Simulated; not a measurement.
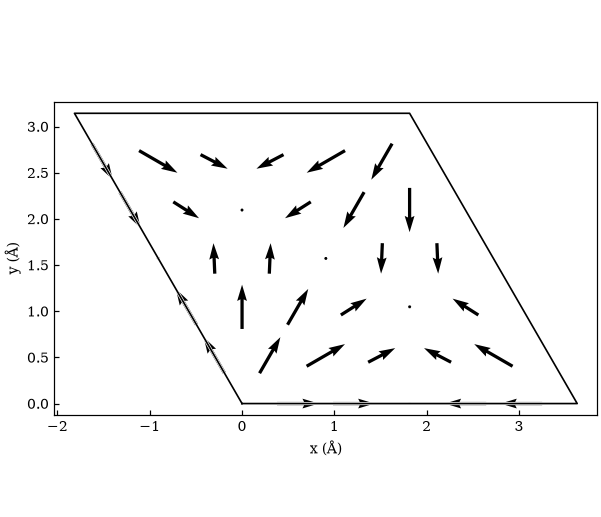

A bilayer of two NbTe₂ sheets of the 1H type (6 atoms in the cell). 
- The upper layer of a bilayer is slid over the lower one; relaxed at each slide: nothing; the origin of the map has Te6 above Te2; the distance between the facing planes is held at 3.48 Å.
- Places are given modulo a cell vector. The map is drawn in real space over the plane of the slide.
- The grid has 6 × 6 points; 7 points were computed and 29 follow by symmetry.
- At a held distance the lowest stacking need not be the one that binds best once the distance relaxes.
- Level of theory: DFT PBE+D3(BJ), scalar-relativistic, plane waves, PAW. Settings: cutoff 420 eV, k-mesh 9×9×1, gaussian smearing 0.1 eV, no spin polarisation.

In the figure: arrows along the force (downhill), their lengths compressed, the outline of one cell of the plane.

The arrows alone are given. Where are the wells?

The arrows converge at (2/6, 4/6) of the cell vectors; (4/6, 2/6) of the cell vectors (read from the interpolated surface).

The energy map of the same scan:

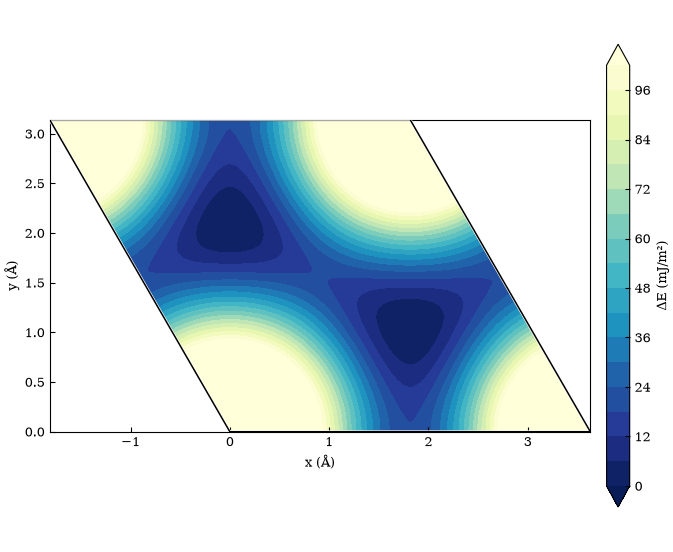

Energies are in mJ/m², from the lowest grid point; between grid points the surface is interpolated.

Run time: the run behind this (6 atoms in its input) took 92 s of wall time on one thread of AMD EPYC 9R45 (Zen 5). Command: `dft run input.yaml --threads 1 --pin off --max-ram 3072MiB --backend cpu --events-out ev --progress --plain --runs-dir out`. The host was shared, so the time is rough. The program was a development build.
